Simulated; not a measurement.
System: LaZn₅.

The calculation's input:

```
crystal:
  lattice:
    - [5.4772892877, 0.0, 0.0]
    - [-2.7386446439, 4.743471667, 0.0]
    - [0.0, 0.0, 4.2389456227]
  atoms:
    - { symbol: La, position: [0.0, 0.0, 0.0] }
    - { symbol: Zn, position: [0.3333333333, 0.6666666667, 0.0] }
    - { symbol: Zn, position: [0.6666666667, 0.3333333333, 0.0] }
    - { symbol: Zn, position: [0.5, 0.0, 0.5] }
    - { symbol: Zn, position: [0.5, 0.5, 0.5] }
    - { symbol: Zn, position: [0.0, 0.5, 0.5] }
basis:
  ecutwfc: 420
kpoints:
  mp_grid: { grid: [9, 9, 8] }
hamiltonian:
  xc: pbe
scf:
  occupations: { method: gaussian, width: 0.1 }
output:
  forces: true
  stress: true
  eigenvalues: true
  write_density: true
  write_potential: true
  elf: true
  volumetric_format: npy
relax:
  adjacent_minimum: "off"
  f_tol: 0.005
  max_steps: 80
  cell: { stress_tol: 0.05 }
```

Launched as:

```sh
dft run input.yaml --threads 4 --pin off --max-ram 10240MiB --backend cpu --events-out ev --progress --plain --runs-dir out
```

Below, planes, directions and counts refer to the conventional cell (a = 5.46 Å, b = 5.46 Å, c = 4.28 Å, α = 90.00°, β = 90.00°, γ = 120.00°).

The fields are those of the run's last geometry, not of the input's.

Space group P6/mmm; a generated structure, not necessarily the stable one; built by placing these elements on a known structure type; computed without spin polarisation.

Level of theory: DFT PBE, scalar-relativistic, plane waves, PAW.

What can the converged valence pseudo-density and electron localisation function tell about the bonding?

Zn–Zn (2.66 Å): ρ at the midpoint is about 0.24 e/Å³; the ELF is about 0.30 at the midpoint.
La–Zn (3.15 Å): ρ at the midpoint is about 0.14 e/Å³; the ELF is about 0.10 at the midpoint; no localised pair shows between them.

Metal or insulator at this level of theory?

It has no gap at the Fermi level at this level of theory.

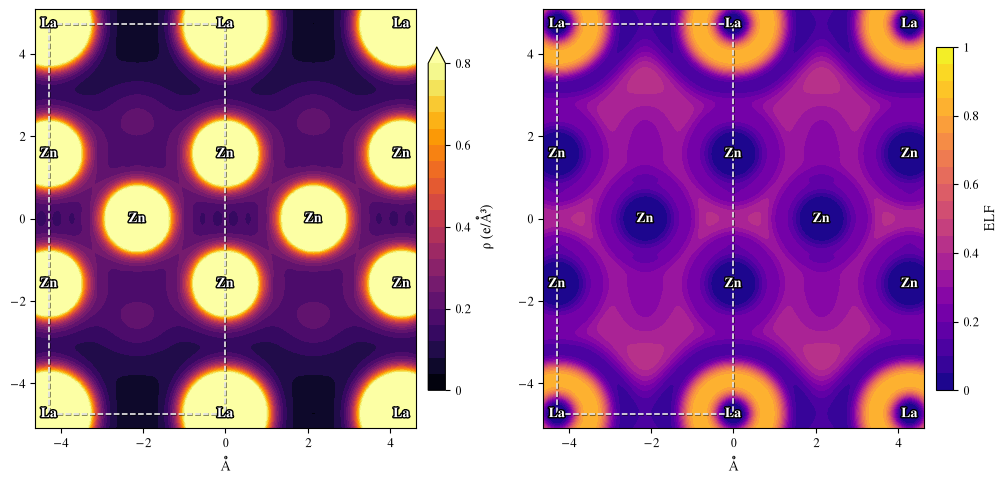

Computed valence pseudo-density and electron localisation function on the (110) plane of the conventional cell, in this order. 

The density is the valence pseudo-density of a PAW calculation; it isn't the true density close to the nuclei.

The PBE cell relaxation behind this (6 atoms in its input) took 26 s of wall time on 4 threads of Arm Neoverse V1, with a peak memory of 0.62 GiB. The host was shared with other jobs. The program was a development build.
